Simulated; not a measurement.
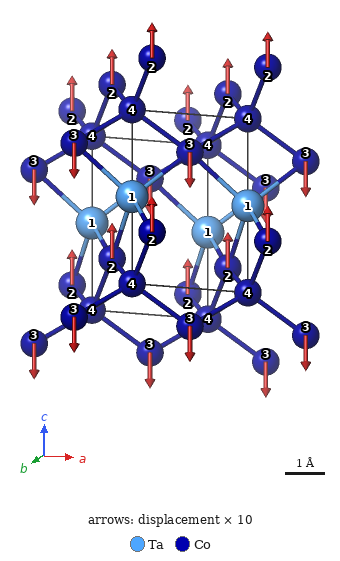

This is a relaxation of crystalline TaCo₃ (a generated structure, set up in P-4m2) (coarse preliminary run). The starting structure is drawn; red arrows show the displacements (the part carried along by the change of the cell is left out), 10 times their true length.

The picture is a ball-and-stick view of the cell of the calculation, seen from a free direction.

All numbers below come from DFT PBE, scalar-relativistic, plane waves, PAW.

The input:
```yaml
crystal:
  lattice:
    - [3.21246843, 0.0, 0.0]
    - [0.0, 3.21246843, 0.0]
    - [0.0, 0.0, 4.68484205]
  atoms:
    - { symbol: Ta, position: [0.0, 0.0, 0.5] }
    - { symbol: Co, position: [0.0, 0.5, 0.21915524], spin: -3.0 }
    - { symbol: Co, position: [0.5, 0.0, 0.78084476], spin: 3.0 }
    - { symbol: Co, position: [0.0, 0.0, 0.0], spin: 3.0 }
basis:
  ecutwfc: 420
kpoints:
  mp_grid: { grid: [6, 6, 4] }
hamiltonian:
  xc: pbe
scf:
  occupations: { method: gaussian, width: 0.1 }
  lower_state_search: "off"
output:
  forces: true
  stress: true
  eigenvalues: true
  populations: true
magnetization:
  spin_polarized: true
relax:
  adjacent_minimum: "off"
  f_tol: 0.04
  max_steps: 70
  cell: { stress_tol: 0.4 }
```

Launched with:
```bash
dft run input.yaml --threads 4 --pin off --max-ram 8192MiB --backend cpu --events-out ev --progress --plain --runs-dir out
```

> Atoms of which element are displaced furthest, and by how much?

Cobalt: up to 0.097 Å, against 0.000 Å for tantalum.

> What happened in the run?

Over 27 accepted moves (32 points after the start) the energy falls by 8.958 eV per cell of the calculation. The largest force component goes from 1.4 to 0.00084 eV/Å. Pressure: 113.47 GPa at the start and 0.03 GPa at the end. The line search rejected the trial step at point 16 of the run, counted from 0. The SCF was repeated 4 times at an unchanged geometry on a basis and grid sized afresh for the cell, which shifted the energy by 0.417 eV per cell of the calculation at most. The largest moves relative to the cell, 0.097 Å, are those of Co2 and Co3. Co3 goes along −c. Ta stays in place. Cell: a = b 3.212 → 2.572 Å (−19.9 %), c 4.685 → 8.649 Å (+84.6 %). Volume +18.4 %. Some distances before and after: Ta1–Co4 2.342 → 4.324 Å, Ta1–Ta1 3.212 → 2.572 Å, Co2–Co2 3.212 → 2.572 Å, Ta1–Co2 2.076 → 2.663 Å. Among the angles between lasting bonds that change: Co4–Co3–Co4 114.8° → 65.7°, Ta1–Co3–Co4 71.9° → 118.3°, Co2–Ta1–Co2 101.4° → 57.8°. The space group stays P-4m2 (No. 115). The program noted that the starting moments weren't kept. The run took 4.2 min on 4 threads of Arm Neoverse V2, with other jobs on the host, peak memory 0.53 GiB.
